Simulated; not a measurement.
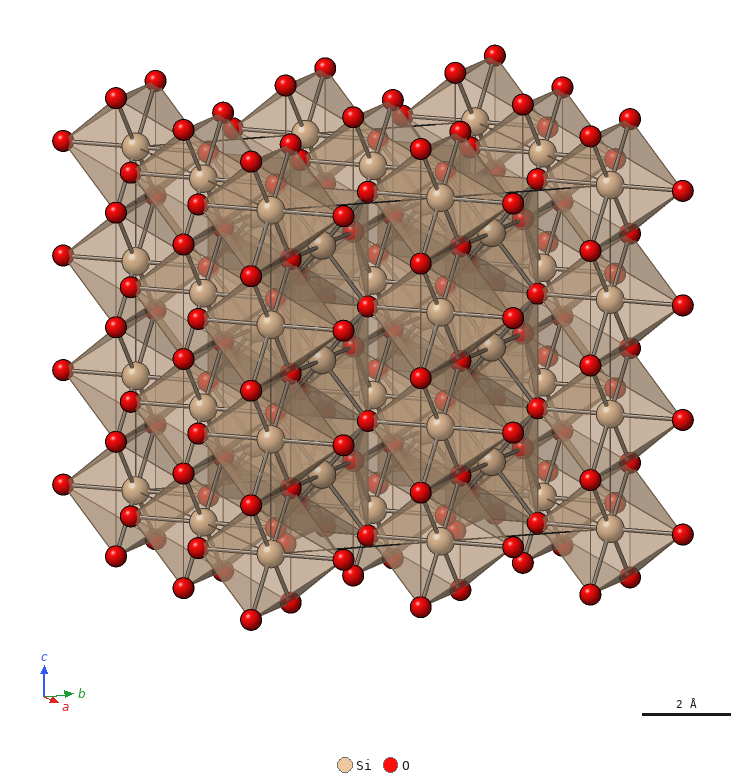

Fig. 1: The structure (polyhedral view of the cell of the calculation, seen slightly off an axis; polyhedra are completed across the faces of the cell).

**Run report: Si24O48, single-point calculation**

- system: Si24O48 (P4₂/mnm, 72 atoms in the cell)
- method: DFT, PBEsol, PAW, plane waves

The structure was built on a prototype by a generator.

What the program printed:
```
Pseudopotentials: kind: paw
Functional definition: PBEsol
  exchange = pbesol_x
  correlation = pbesol_c
Crystal: 72 atoms, lattice volume = 565.470 Å³
Basis set: ecut = 420 eV, 10999 PW (Γ), exchange–correlation on 120×120×108 points (8 copies of the dense FFT grid, shifted against one another)
Bands: 264, of which v1, the nominal top of the filled ones, is band 192 counted from 1 (191 counted from 0)
Symmetry: 1 space group operations
k-points: 1
Non-local potential: Si, projectors of the file, l = 0: 2, l = 1: 2, l = 2: 2
Non-local potential: O, projectors of the file, l = 0: 2, l = 1: 2, l = 2: 1
PAW form: soft (Blöchl's): semilocal exchange-correlation on the pseudo side does not see the compensation charge
PAW frozen core: Si, regenerated for the run's functional, and the local potential with it (the file was generated under x = pbe(κ = 0.804, μ = 0.2195149727645171), c = pbe(β = 0.06672455060314922))
PAW frozen core: O, regenerated for the run's functional, and the local potential with it (the file was generated under x = pbe(κ = 0.804, μ = 0.2195149727645171), c = pbe(β = 0.06672455060314922))
PAW one-centre angular grid: Si, 110 points (default); XC on 64 Gauss nodes
PAW one-centre angular grid: O, 110 points (default); XC on 64 Gauss nodes
Initial density: superposition of atomic densities (neutral atoms: chi_scale 0, normalization atom), corrected by the library's trained network
Initial wavefunctions: pseudopotential atomic-orbital guess
Functional: x = pbesol(κ = 0.804, μ = 0.12345679012345678), c = pbesol(β = 0.046)
SCF iter   1: F=—  HF=-41914.115211 eV  |F-HF|=—  |Δ(HF+E_count)|=         —  Δρ=1.44e-2  dr2=8.04e-1  ethr=1.77e-3  ⟨swp⟩=8.0  Hψ=1320  notcnv=0  defer=34
preconditioner: auto → Resta (q_TF=auto, 2.558 Å⁻¹)  ε∞=3.7  [insulator: Δε(μ)=6.305 eV  Ē_g=18.454 eV  σ=0.010 eV  W_gap=1.00  n_scr=162 (ndim 8)  ℏωp=30.6 eV  f_vac=0.000  D(μ)=0.00/eV (n_scr^D=0)  ε∞_Penn≈3.7]
SCF iter   2: F=—  HF=-41913.848065 eV  |F-HF|=—  |Δ(HF+E_count)|=   2.67e-1  Δρ=2.44e-3  dr2=1.63e-2  ethr=2.09e-4  ⟨swp⟩=2.0  Hψ=456  notcnv=0  defer=64
SCF iter   3: F=—  HF=-41913.846909 eV  |F-HF|=—  |Δ(HF+E_count)|=   1.16e-3  Δρ=1.18e-3  dr2=3.12e-3  ethr=4.25e-6  ⟨swp⟩=2.0  Hψ=377  notcnv=0  defer=64
SCF iter   4: F=—  HF=-41913.847135 eV  |F-HF|=—  |Δ(HF+E_count)|=   2.25e-4  Δρ=9.34e-5  dr2=3.64e-5  ethr=8.13e-7  ⟨swp⟩=1.0  Hψ=200  notcnv=0  defer=64
SCF iter   5: F=—  HF=-41913.846395 eV  |F-HF|=—  |Δ(HF+E_count)|=   7.40e-4  Δρ=3.16e-5  dr2=4.23e-6  ethr=9.48e-9  ⟨swp⟩=2.0  Hψ=392  notcnv=0  defer=64
SCF iter   6: F=—  HF=-41913.846395 eV  |F-HF|=—  |Δ(HF+E_count)|=   1.16e-7  Δρ=1.55e-5  dr2=1.02e-6  ethr=1.10e-9  ⟨swp⟩=2.0  Hψ=390  notcnv=0  defer=64
SCF iter   7: F=-41913.846395 eV  HF=-41913.846395 eV  |F-HF|=1.47e-8  |Δ(HF+E_count)|=   2.16e-7  Δρ=2.84e-6  dr2=3.82e-8  ethr=2.60e-11  ⟨swp⟩=18.0  Hψ=2167  notcnv=0
SCF 1 converged in 7 iterations: F = -41913.846395 eV  dr2 = 3.82e-8
  greatest PAW one-centre occupation: 0.859 electrons in one spin orbital (limit 2), on the O atom at site 43 (counted from 0), in its partial waves of l = 0
```

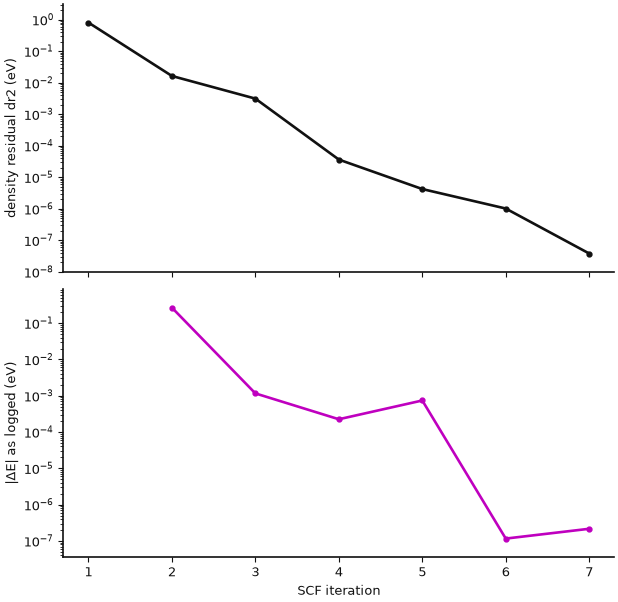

Fig. 2: Convergence of the self-consistent field: density residual dr2 and size of the energy change against the SCF iteration. The residual falls at every step.

```
NSCF: frozen V_eff on 1 k-points
SCF converged after 7 iterations
Free energy (F): -41913.846395 eV
Harris-Foulkes:  -41913.846395 eV  (|F-HF|=1.47e-8)
Internal energy: -41913.846395 eV  (E = F + TS)
E sigma→0 (E₀):  -41913.846395 eV
Fermi energy:    13.242259 eV
--- Per-component energies (eV) ---
  E_band       = 707.163149
  E_kinetic    = 9730.333042
  E_local      = -14655.749514  (includes V_loc(G=0)·N_el)
  E_nonlocal   = 2853.559264
  E_hartree    = 5164.337133
  E_xc         = -4886.959385
  E_vxc        = -5722.337811  (∫ρ·V_xc dr)
  E_paw        = -19331.399438  (= ΣΔE_a)
  E_vpaw       = -1827.440626  (= ΣTr[D̂ρ^β])
  E_aug_tail   = 0.121969  (compensation charges beyond the density's cutoff)
  E_ewald      = -20790.540740
  E_core_change = 2.451275  (= ΣΔE_core)
  E_smearing   = -0.000000  (= −TS)
  E_closure    = -0.000000  (closes the sum)
  Σ components = -41913.846395   (vs F -41913.846395, Δ=0.00e0)
--- Forces (eV/Å), atoms counted from 1 ---
  atom   1  Si     0.00000016    -0.00000002    -0.00000068
  atom   2  Si    -0.00000030     0.00000067     0.00012245
  atom   3  Si     0.00000018    -0.00000043    -0.00012163
  atom   4  Si     0.00000015     0.00000025    -0.00000066
  atom   5  Si    -0.00000071    -0.00000018     0.00012259
  atom   6  Si     0.00000039     0.00000003    -0.00012184
  atom   7  Si     0.00000054    -0.00000028    -0.00000017
  atom   8  Si    -0.00000070     0.00000003     0.00012145
  atom   9  Si     0.00000011     0.00000013    -0.00012140
  atom  10  Si    -0.00000001     0.00000012    -0.00000016
  atom  11  Si    -0.00000002     0.00000035     0.00012175
  atom  12  Si    -0.00000007    -0.00000051    -0.00012138
  atom  13  Si    -0.00000076    -0.00000142    -0.00012277
  atom  14  Si     0.00000008    -0.00000028     0.00000251
  atom  15  Si     0.00000009     0.00000013     0.00012036
  atom  16  Si    -0.00000072    -0.00000101    -0.00012241
  atom  17  Si    -0.00000048    -0.00000033     0.00000230
  atom  18  Si    -0.00000206    -0.00000125     0.00012032
  atom  19  Si     0.00000188     0.00000152    -0.00012258
  atom  20  Si     0.00000124     0.00000088     0.00000255
  atom  21  Si     0.00000040     0.00000095     0.00012023
  atom  22  Si    -0.00000030    -0.00000003    -0.00012246
  atom  23  Si     0.00000005    -0.00000004     0.00000237
  atom  24  Si    -0.00000017     0.00000086     0.00012028
  atom  25  O      0.00104562     0.00104494    -0.00115467
  atom  26  O      0.00103815     0.00103714    -0.00106981
  atom  27  O      0.00103869     0.00103763    -0.00124476
  atom  28  O      0.00104560     0.00104532    -0.00115514
  atom  29  O      0.00103829     0.00103798    -0.00106986
  atom  30  O      0.00103829     0.00103860    -0.00124421
  atom  31  O      0.00104437     0.00104449    -0.00115502
  atom  32  O      0.00103697     0.00103704    -0.00106977
  atom  33  O      0.00103779     0.00103765    -0.00124431
  atom  34  O      0.00104439     0.00104532    -0.00115457
  atom  35  O      0.00103677     0.00103787    -0.00107010
  atom  36  O      0.00103747     0.00103854    -0.00124439
  atom  37  O     -0.00104441    -0.00104559     0.00115781
  atom  38  O     -0.00103655    -0.00103773     0.00124311
  atom  39  O     -0.00103742    -0.00103850     0.00106804
  atom  40  O     -0.00104438    -0.00104495     0.00115817
  atom  41  O     -0.00103669    -0.00103713     0.00124278
  atom  42  O     -0.00103738    -0.00103780     0.00106771
  atom  43  O     -0.00104578    -0.00104533     0.00115792
  atom  44  O     -0.00103756    -0.00103740     0.00124301
  atom  45  O     -0.00103914    -0.00103870     0.00106779
  atom  46  O     -0.00104592    -0.00104432     0.00115776
  atom  47  O     -0.00103834    -0.00103740     0.00124311
  atom  48  O     -0.00103895    -0.00103809     0.00106786
  atom  49  O     -0.00323935     0.00323814    -0.00008804
  atom  50  O     -0.00324581     0.00324526    -0.00000027
  atom  51  O     -0.00323752     0.00323764     0.00008821
  atom  52  O     -0.00323896     0.00323876    -0.00008795
  atom  53  O     -0.00324585     0.00324547    -0.00000043
  atom  54  O     -0.00323817     0.00323712     0.00008816
  atom  55  O     -0.00323843     0.00324003    -0.00008779
  atom  56  O     -0.00324504     0.00324626    -0.00000029
  atom  57  O     -0.00323736     0.00323792     0.00008740
  atom  58  O     -0.00324018     0.00323947    -0.00008775
  atom  59  O     -0.00324554     0.00324494     0.00000013
  atom  60  O     -0.00323754     0.00323787     0.00008770
  atom  61  O      0.00323917    -0.00323983    -0.00008693
  atom  62  O      0.00324571    -0.00324581    -0.00000070
  atom  63  O      0.00323806    -0.00323772     0.00008781
  atom  64  O      0.00323897    -0.00323920    -0.00008718
  atom  65  O      0.00324553    -0.00324573    -0.00000036
  atom  66  O      0.00323731    -0.00323820     0.00008770
  atom  67  O      0.00323970    -0.00323790    -0.00008756
  atom  68  O      0.00324598    -0.00324490    -0.00000091
  atom  69  O      0.00323795    -0.00323731     0.00008850
  atom  70  O      0.00323840    -0.00323909    -0.00008777
  atom  71  O      0.00324484    -0.00324520    -0.00000062
  atom  72  O      0.00323789    -0.00323752     0.00008829
  max |Σ_I F_I| component: 1.35e-6 eV/Å
--- Stress (GPa, compression-positive) ---
        0.018877       0.005973       0.035854
        0.005973       0.018877       0.035855
        0.035855       0.035855      -0.034448
  P = ⅓ Tr σ = 0.0011 GPa (0.011 kbar)
--- Band table (eV) ---
  k-point 0: bands = ["-11.8608", "-11.2449", "-11.2449", "-11.1652", "-10.7416", "-10.6059", "-10.6059", "-10.1669", "-10.1560", "-10.1560", ... 54 levels left out ..., "1.6151", "1.8769", "1.8769", "1.9464", "1.9464", "2.3198", "2.3198", "2.3575", "2.5004", "2.6275", "2.7666", "2.8519", "2.9354", "2.9354", "2.9791", "2.9791", "3.2685", "3.3622", "3.4097", "3.4097", "3.4726", "3.4726", "3.5508", "3.7234", "3.8514", "3.8607", "3.8681", "4.1523", "4.1733",
      "4.1733", "4.2782", "4.3339", "4.3473", "4.3894", "4.3894", "4.4618", "4.5971", "4.5971", "4.6765", "4.7621", "4.8095", "4.9105", "5.0556", "5.1258", "5.1258", "5.2530", "5.3101", "5.3101", "5.4000", "5.4919", "5.4919", "5.5005", "5.5974", "5.6320", "5.6513", "5.6989", "5.7038", "5.7226", "6.0466", "6.0466", "6.3024", "6.3050", "6.3112", "6.3112", "6.3274", "6.3612", "6.3927", "6.3927", "6.7403",
      "6.7403", "6.7411", "6.7610", "6.8265", "6.8265", "6.8496", "6.8512", "6.8817", "6.8817", "6.9099", "6.9745", "6.9829", "6.9829", "7.0534", "7.0534", "7.1682", "7.1682", "7.1769", "7.4538", "7.4845", "7.4845", "7.6215", "7.8042", "7.8042", "7.8786", "7.9034", "8.0100", "8.0705", "8.0705", "8.0967", "8.0967", "8.1544", "8.3147", "8.3147", "8.3291", "8.3498", "8.3524", "8.3988", "8.4934", "8.5124",
      "8.6618", "8.6696", "8.6696", "8.7304", "8.7304", "8.7734", "8.8869", "8.9022", "8.9168", "9.0519", "9.0519", "9.0845", "9.2410", "9.2410", "9.2432", "9.4067", "9.4067", "9.5143", "10.0406", "16.4439", "17.5024", "17.5024", "17.5776", "17.5972", "17.6075", "17.7373", "17.7594", "18.0314", "18.1609", "18.2090", "18.2090", "18.3497", "18.3497", "18.4026", "18.4026", "18.5566", "18.5678", "18.8693", "18.9078", "18.9078",
      "19.2719", "19.2868", "19.2868", "19.4701", "19.4701", "19.7346", "19.7346", "19.7853", "19.9691", "20.0164", "20.3002", "20.3002", "20.3737", "20.4245", "20.6693", "20.6693", "20.8317", "20.9388", "20.9388", "21.0938", "21.2030", "21.2231", "21.3073", "21.3073", "21.4604", "21.4604", "21.4638", "21.4688", "21.4926", "21.8010", "21.8010", "21.8070", "21.8169", "21.8974", "21.9869", "22.0398", "22.0398", "22.0646", "22.3158", "22.3158",
      "22.3806", "22.4385", "22.4385", "22.4525", "22.5287", "22.5680", "22.5680", "22.7311", "22.8233", "22.8233", "22.9574"]
--- Löwdin populations: 72 sites ---
  site symbol       q [e]
     0     Si      2.3925
     1     Si      2.3925
     2     Si      2.3925
     3     Si      2.3925
     4     Si      2.3925
     5     Si      2.3925
     6     Si      2.3925
     7     Si      2.3925
     8     Si      2.3925
     9     Si      2.3925
    10     Si      2.3925
    11     Si      2.3925
    12     Si      2.3926
    13     Si      2.3926
    14     Si      2.3926
    15     Si      2.3926
    16     Si      2.3926
    17     Si      2.3926
    18     Si      2.3926
    19     Si      2.3926
    20     Si      2.3926
    21     Si      2.3926
    22     Si      2.3926
    23     Si      2.3926
    24      O      6.7042
    25      O      6.7042
    26      O      6.7042
    27      O      6.7042
    28      O      6.7042
    29      O      6.7042
    30      O      6.7042
    31      O      6.7042
    32      O      6.7042
    33      O      6.7042
    34      O      6.7042
    35      O      6.7042
    36      O      6.7042
    37      O      6.7042
    38      O      6.7042
    39      O      6.7042
    40      O      6.7042
    41      O      6.7042
    42      O      6.7042
    43      O      6.7042
    44      O      6.7042
    45      O      6.7042
    46      O      6.7042
    47      O      6.7042
    48      O      6.7042
    49      O      6.7042
    50      O      6.7042
    51      O      6.7042
    52      O      6.7042
    53      O      6.7042
    54      O      6.7042
    55      O      6.7042
    56      O      6.7042
    57      O      6.7042
    58      O      6.7042
    59      O      6.7042
    60      O      6.7042
    61      O      6.7042
    62      O      6.7042
    63      O      6.7042
    64      O      6.7042
    65      O      6.7042
    66      O      6.7042
    67      O      6.7042
    68      O      6.7042
    69      O      6.7042
    70      O      6.7042
    71      O      6.7042
  spilling = 0.012436 (of n_electrons = 384.000000)
```

This output came from the following input.

Input file:
```yaml
crystal:
  lattice:
    - [8.388693, 0.000000, 0.000000]
    - [0.000000, 8.388693, 0.000000]
    - [0.000000, 0.000000, 8.035643]
  atoms:
    - { symbol: Si, position: [0.000000, 0.000000, 0.000000] }
    - { symbol: Si, position: [0.000000, 0.000000, 0.333333] }
    - { symbol: Si, position: [0.000000, 0.000000, 0.666667] }
    - { symbol: Si, position: [0.000000, 0.500000, 0.000000] }
    - { symbol: Si, position: [0.000000, 0.500000, 0.333333] }
    - { symbol: Si, position: [0.000000, 0.500000, 0.666667] }
    - { symbol: Si, position: [0.500000, 0.000000, 0.000000] }
    - { symbol: Si, position: [0.500000, 0.000000, 0.333333] }
    - { symbol: Si, position: [0.500000, 0.000000, 0.666667] }
    - { symbol: Si, position: [0.500000, 0.500000, 0.000000] }
    - { symbol: Si, position: [0.500000, 0.500000, 0.333333] }
    - { symbol: Si, position: [0.500000, 0.500000, 0.666667] }
    - { symbol: Si, position: [0.250000, 0.250000, 0.166667] }
    - { symbol: Si, position: [0.250000, 0.250000, 0.500000] }
    - { symbol: Si, position: [0.250000, 0.250000, 0.833333] }
    - { symbol: Si, position: [0.250000, 0.750000, 0.166667] }
    - { symbol: Si, position: [0.250000, 0.750000, 0.500000] }
    - { symbol: Si, position: [0.250000, 0.750000, 0.833333] }
    - { symbol: Si, position: [0.750000, 0.250000, 0.166667] }
    - { symbol: Si, position: [0.750000, 0.250000, 0.500000] }
    - { symbol: Si, position: [0.750000, 0.250000, 0.833333] }
    - { symbol: Si, position: [0.750000, 0.750000, 0.166667] }
    - { symbol: Si, position: [0.750000, 0.750000, 0.500000] }
    - { symbol: Si, position: [0.750000, 0.750000, 0.833333] }
    - { symbol: O, position: [0.153019, 0.153019, 0.000000] }
    - { symbol: O, position: [0.153019, 0.153019, 0.333333] }
    - { symbol: O, position: [0.153019, 0.153019, 0.666667] }
    - { symbol: O, position: [0.153019, 0.653019, 0.000000] }
    - { symbol: O, position: [0.153019, 0.653019, 0.333333] }
    - { symbol: O, position: [0.153019, 0.653019, 0.666667] }
    - { symbol: O, position: [0.653019, 0.153019, 0.000000] }
    - { symbol: O, position: [0.653019, 0.153019, 0.333333] }
    - { symbol: O, position: [0.653019, 0.153019, 0.666667] }
    - { symbol: O, position: [0.653019, 0.653019, 0.000000] }
    - { symbol: O, position: [0.653019, 0.653019, 0.333333] }
    - { symbol: O, position: [0.653019, 0.653019, 0.666667] }
    - { symbol: O, position: [0.346981, 0.346981, 0.000000] }
    - { symbol: O, position: [0.346981, 0.346981, 0.333333] }
    - { symbol: O, position: [0.346981, 0.346981, 0.666667] }
    - { symbol: O, position: [0.346981, 0.846981, 0.000000] }
    - { symbol: O, position: [0.346981, 0.846981, 0.333333] }
    - { symbol: O, position: [0.346981, 0.846981, 0.666667] }
    - { symbol: O, position: [0.846981, 0.346981, 0.000000] }
    - { symbol: O, position: [0.846981, 0.346981, 0.333333] }
    - { symbol: O, position: [0.846981, 0.346981, 0.666667] }
    - { symbol: O, position: [0.846981, 0.846981, 0.000000] }
    - { symbol: O, position: [0.846981, 0.846981, 0.333333] }
    - { symbol: O, position: [0.846981, 0.846981, 0.666667] }
    - { symbol: O, position: [0.096981, 0.403019, 0.166667] }
    - { symbol: O, position: [0.096981, 0.403019, 0.500000] }
    - { symbol: O, position: [0.096981, 0.403019, 0.833333] }
    - { symbol: O, position: [0.096981, 0.903019, 0.166667] }
    - { symbol: O, position: [0.096981, 0.903019, 0.500000] }
    - { symbol: O, position: [0.096981, 0.903019, 0.833333] }
    - { symbol: O, position: [0.596981, 0.403019, 0.166667] }
    - { symbol: O, position: [0.596981, 0.403019, 0.500000] }
    - { symbol: O, position: [0.596981, 0.403019, 0.833333] }
    - { symbol: O, position: [0.596981, 0.903019, 0.166667] }
    - { symbol: O, position: [0.596981, 0.903019, 0.500000] }
    - { symbol: O, position: [0.596981, 0.903019, 0.833333] }
    - { symbol: O, position: [0.403019, 0.096981, 0.166667] }
    - { symbol: O, position: [0.403019, 0.096981, 0.500000] }
    - { symbol: O, position: [0.403019, 0.096981, 0.833333] }
    - { symbol: O, position: [0.403019, 0.596981, 0.166667] }
    - { symbol: O, position: [0.403019, 0.596981, 0.500000] }
    - { symbol: O, position: [0.403019, 0.596981, 0.833333] }
    - { symbol: O, position: [0.903019, 0.096981, 0.166667] }
    - { symbol: O, position: [0.903019, 0.096981, 0.500000] }
    - { symbol: O, position: [0.903019, 0.096981, 0.833333] }
    - { symbol: O, position: [0.903019, 0.596981, 0.166667] }
    - { symbol: O, position: [0.903019, 0.596981, 0.500000] }
    - { symbol: O, position: [0.903019, 0.596981, 0.833333] }
  symmetry: { detect: false }
kpoints:
  mp_grid: { grid: [1, 1, 1], shift: [0.25, 0.25, 0.25] }
hamiltonian:
  xc: pbesol
scf:
  occupations: { method: fermi_dirac, width: 0.01 }
output:
  forces: true
  eigenvalues: true
  stress: true
  populations: true
  eigenstates: { kpoints: [[0.25, 0.25, 0.25]], e_range: [-6.0, 6.0], localisation: true }
```

Summary:

```tsv
quantity	value
outcome	converged
space group (tolerance 0.01 Å)	P4₂/mnm (136)
electrons treated	384
free energy	−41913.8464 eV
Fermi energy	13.242 eV
pressure	0.00 GPa
largest force (length of the vector)	0.005 eV/Å
hardware	7 CPU threads, shared host
wall time	16 s (CPU time 93 s)
peak memory	1.5 GiB
```

The k-point mesh may be coarse for a cell of this size, so the results may not be converged.
